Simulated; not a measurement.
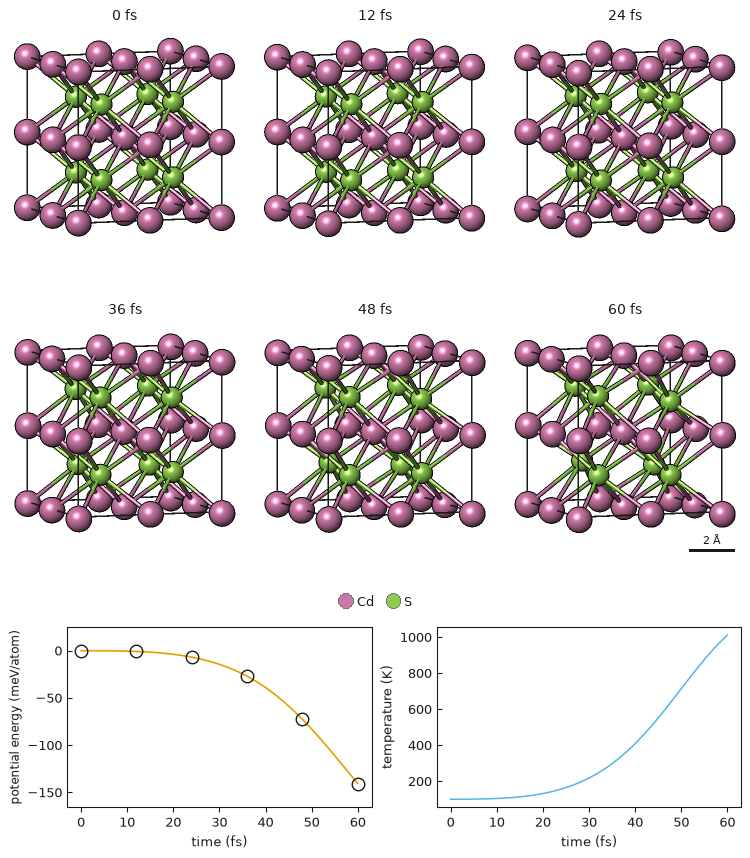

First-principles dynamics of a 16-atom cell of CdS (built on the CsCl type), 60 fs long. Frames and the history of the run. A ball-and-stick model of the simulation cell, seen slightly off an axis. Bonds to atoms that aren't drawn are left out.

These are results of an electronic-structure code, DFT, PBEsol, plane waves, PAW, not measurements. Set-up: plane-wave cutoff 420 eV; k-point mesh 2 × 2 × 2; Fermi-Dirac smearing 0.02 eV; Nosé-Hoover thermostat (NVT); set temperature 100 K; time step 2 fs.

### Describe the run.

Root-mean-square distances from the starting positions over the second half, with the common drift of all atoms taken out: S 0.21 Å, Cd 0.07 Å. The potential energy sinks well below that of the force-free first frame, so the starting arrangement isn't stable at these settings: the atoms shift into a lower-energy one. The mean temperature in the second half is 579 K (standard deviation 259 K). That is above the set 100 K, because the structure releases potential energy faster than the thermostat removes it. The potential energy still changes at the end, so equilibrium isn't shown. The potential energy in the second half lies on average 66.0 meV per atom below the first frame.

Cost: 2.5 min on 4 threads of Intel(R) Xeon(R) Processor @ 2.50GHz (Skylake/Cascade Lake), with other jobs on the host, peak memory 1.3 GiB.
